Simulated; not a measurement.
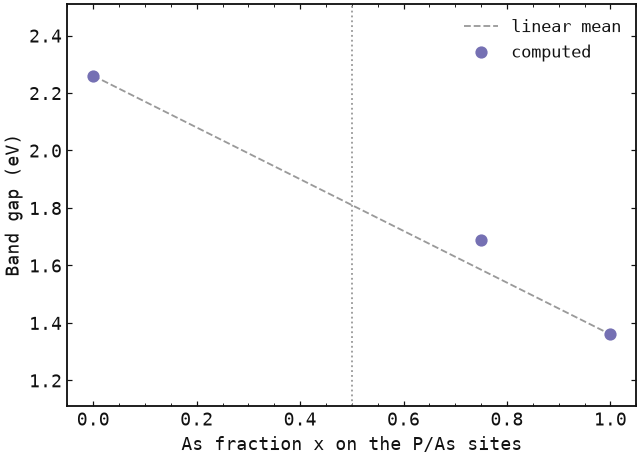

Band gap against composition for ordered alloys between GaP (x = 0) and GaAs (x = 1) on the zincblende lattice, each cell relaxed with r2SCAN. Gaps are the smallest over the k points computed, and direct or indirect in the zone of each ordered cell. Computed with an electronic-structure code: HSE06, built-in PAW set, no spin polarisation, no spin-orbit coupling.

```csv
cell,x,atoms,space group,volume (Å³/atom),gap (eV),kind
GaP,0.00,2,F-43m,20.24,2.26,indirect
Ga₄As₃P,0.75,8,I-42m (famatinite order),22.09,1.69,direct
GaAs,1.00,2,F-43m,22.74,1.36,direct
```

Estimate the gap of Ga₂AsP (x = 0.50, 4 atoms, space group P-4m2, CuAu order).

The linear mean of the end compounds is 1.81 eV; the mean bowing of the other cells, −0.6 eV, turns it into 1.95 eV. The run gives 1.91 eV (indirect), 0.10 eV over the mean: a bowing parameter b = (mean − gap)/[x(1 − x)] of −0.4 eV.

The end compounds differ in kind (GaP indirect, GaAs direct), so a band edge changes place along the series and b mixes that crossover with true bowing. The end compounds differ by 4.0 % in lattice parameter (cube root of the volume). Small ordered cells aren't random alloys; their gaps depend on the ordering. The k mesh is thin for exact exchange. The PAW data sets were made with another functional. Ga₂AsP, Ga₄As₃P and GaAs: spin-orbit coupling is left out, which matters for As. Ga₂AsP and Ga₄As₃P: the cell was built by a generator and needn't be a form met in nature.

Cost: 4 timed runs behind this (HSE06 single point; inputs of 2 to 8 atoms) took 34 s to 2.6 min of wall time each, on 2 to 4 threads of various AMD EPYC, Arm Neoverse and Intel Xeon processors, plus one NVIDIA H100 GPU for one of the runs. Launch command of the longest: `dft run input.yaml --threads 2 --pin off --max-ram 2211MiB --backend cpu --events-out ev --progress --plain --runs-dir out`. The hosts were shared with other jobs. The program was a development build.
